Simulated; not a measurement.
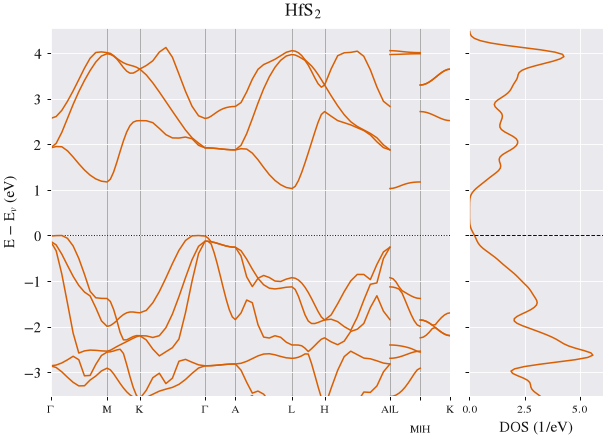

Band structure and density of states. Energies are counted from the top of the valence band. The curve is built from the levels of the k mesh with Gaussians 0.3 eV wide, which also blur the band edges.

> What lattice type does the k path imply?

A hexagonal (primitive) lattice: the path Γ–M–K–Γ–A–L–H–A|L–M|H–K runs through the special points of its Brillouin zone.

The material is HfS₂, space group P-3m1, 3 atoms in the cell, 1T (CdI2) bulk type.

Method: DFT, PBE, plane waves, PAW, no spin polarisation, 12×12×4 k mesh, Fermi-Dirac smearing of 0.02 eV.

> Is there a gap? Give its size, its kind and where the band edges lie.

A semiconductor. The gap along this path is 1.03 eV and indirect, from the valence-band top between Γ and M to the conduction-band bottom at L; the smallest direct gap is 1.92 eV, between Γ and M.

> Where is the tallest peak of the filled states in the window?

Within the window shown, the tallest peak of the filled states lies 2.6 eV under the valence-band top, at about 5.6 states per eV and cell.

> What are the direct gaps at L, Γ and A?

The direct gaps are 1.96 eV at L, 1.93 eV at Γ and 2.14 eV at A.

Spin-orbit coupling is left out, which matters for Hf.

The PBE band structure behind this (3 atoms in its input) took 1.7 s (wall time) on 4 threads of Intel Xeon Platinum 8488C (Sapphire Rapids). Command: `dft run input.yaml --threads 4 --pin off --max-ram 7372MiB --backend cpu --events-out ev --progress --plain --runs-dir out`. The host was shared, so the time is rough. The program was a development build.
